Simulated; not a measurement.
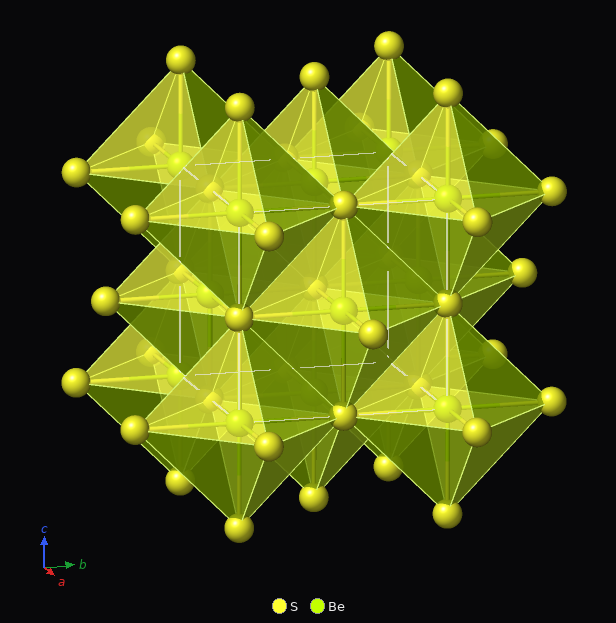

The crystal in a polyhedral representation, seen slightly off an axis. The drawn cell (a repeat of the simulation cell) is outlined; an atom on or near a face, edge or corner is repeated at each equivalent position. A few atoms beyond the faces are included.

BeS, a = 4.617 Å, b = 4.617 Å, c = 4.617 Å, α = 89.70°, β = 89.70°, γ = 89.70°. Strictly the space group is R-3m (No. 166, within 0.01 Å). It is a distorted form of a face-centred cubic structure, space group Fm-3m (No. 225) within 0.25 Å: rock salt (NaCl type). Provenance: a structure type filled with these elements by a generator (whether the compound takes this form wasn't checked). The cell was then strained or its atoms displaced on purpose. It was the input of a calculation with the program.

This one geometry was computed with an electronic-structure code (DFT, plane waves, PAW) at three levels of theory: HSE06, PBE and r2SCAN. It was relaxed with r2SCAN and then strained.

Which level gives the highest pressure at this volume, and what does that say about its equilibrium volume?

Highest: PBE (0.9 GPa) and r2SCAN (1.3 GPa), which points to the largest equilibrium volume. Lowest, with the smallest volume: HSE06 (-0.5 GPa). Levels within 0.5 GPa of each other can't be told apart.

How does the band gap change with the level of theory?

PBE: a gap of 0.94 eV, indirect; r2SCAN: a gap of 1.30 eV, indirect; HSE06: a gap of 1.71 eV, indirect.

Collect the results in a table.

| level | cutoff (eV) | k-mesh of the run's cell | gap (eV) | pressure (GPa) |
| --- | --- | --- | --- | --- |
| HSE06 | 420 | 6×6×6 | 1.71 | -0.5 |
| PBE | 420 | 10×10×10 | 0.94 | 0.9 |
| r2SCAN | 500 | 10×10×10 | 1.30 | 1.3 |

Gaps are taken on the k-mesh, the band path or extra points of each run.

Wall times with 2 atoms in the input: PBE single point, 1.1 s; r2SCAN single point, 2.1 s; HSE06 single point, 27 s. They ran on 4 threads of Intel Xeon Platinum 8259CL (Skylake/Cascade Lake). Launch command: `dft run input.yaml --threads 4 --pin off --max-ram 3686MiB --backend cpu --events-out ev --progress --plain --runs-dir out`. This isn't a like-for-like benchmark. The hosts were shared with other jobs. The program was a development build.
